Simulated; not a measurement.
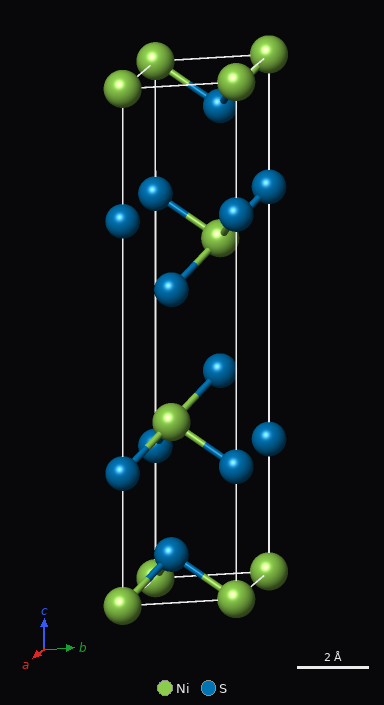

Shown here is a ball-and-stick view of the crystal, taken slightly off an axis. The parallelepiped is the conventional unit cell. Cell: a = 3.32 Å, b = 3.32 Å, c = 15.17 Å, α = 90.00°, β = 90.00°, γ = 120.00°.

The model was built from a structure type filled with these elements by a generator (whether the compound takes this form wasn't checked). Earlier steps of the study, as a rule a relaxation of our own, may have changed the cell and positions, so they can lie some per cent off the listed ones. It was the input of a calculation with the program.

Describe the arrangement of the atoms.

Answer. The formula is NiS2. It is rhombohedral (trigonal R), space group R-3m (No. 166). Its structure type: cadmium chloride (CdCl₂) type. It has 9 atoms to the cell (3 Ni, 6 S). Ni sits among six S in a distorted octahedral arrangement at about 2.2 Å. The S atoms are each bonded to three Ni in a trigonal pyramidal arrangement at about 2.2 Å. The contacts within bonding distance build NiS2 layers parallel to (001).

The calculation: DFT PBEsol, scalar-relativistic, plane waves, PAW, with wavefunction cutoff 420 eV, k-points about 0.12 Å⁻¹ apart, Gaussian smearing of 0.1 eV, no spin polarisation (a spin-restricted run, not always the ground state).

Metal or not?

Answer. No gap: in this calculation bands cross the Fermi level.

What net charge does each kind of atom have (Bader)?

Answer. Ni +0.59 e; S -0.30 e.

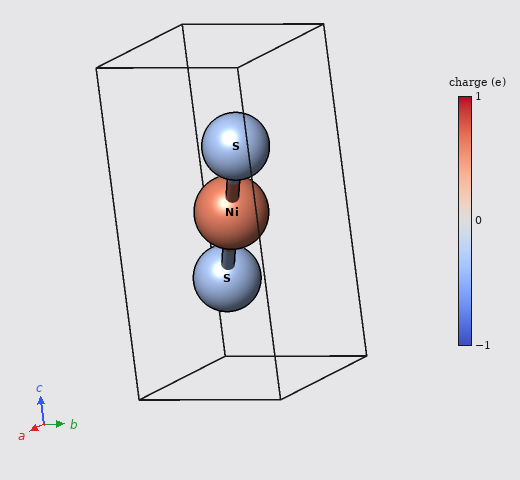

The atoms coloured by those charges. The run's cell of 3 atoms is drawn in a reduced setting, so axes and origin can differ from the first picture.

Are forces and stress small enough to call this relaxed?

Answer. No. The largest force is 0.29 eV/Å, on S. The pressure is -1.9 GPa, so the cell would contract.

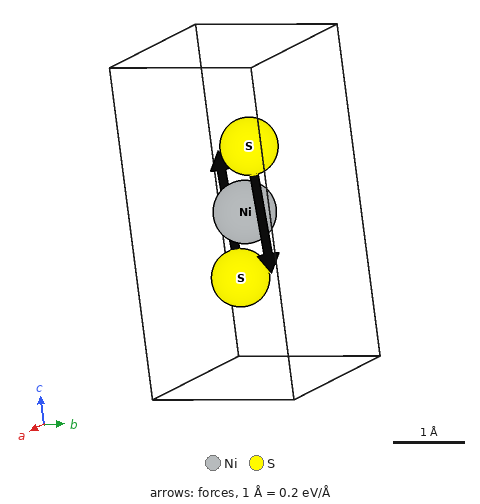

The forces as arrows. The run's cell of 3 atoms is drawn in a reduced setting, so axes and origin can differ from the first picture.

Time and hardware: the PBEsol single point behind this (3 atoms in its input) took 3.1 min on one thread of Intel Xeon at 2.5 GHz (Skylake/Cascade Lake), with a peak memory of 0.97 GiB. The command was `dft run input.yaml --threads 1 --pin off --max-ram 2560MiB --backend cpu --events-out ev --progress --plain --runs-dir out`. The host was shared, so the time is rough. The program was a development build.
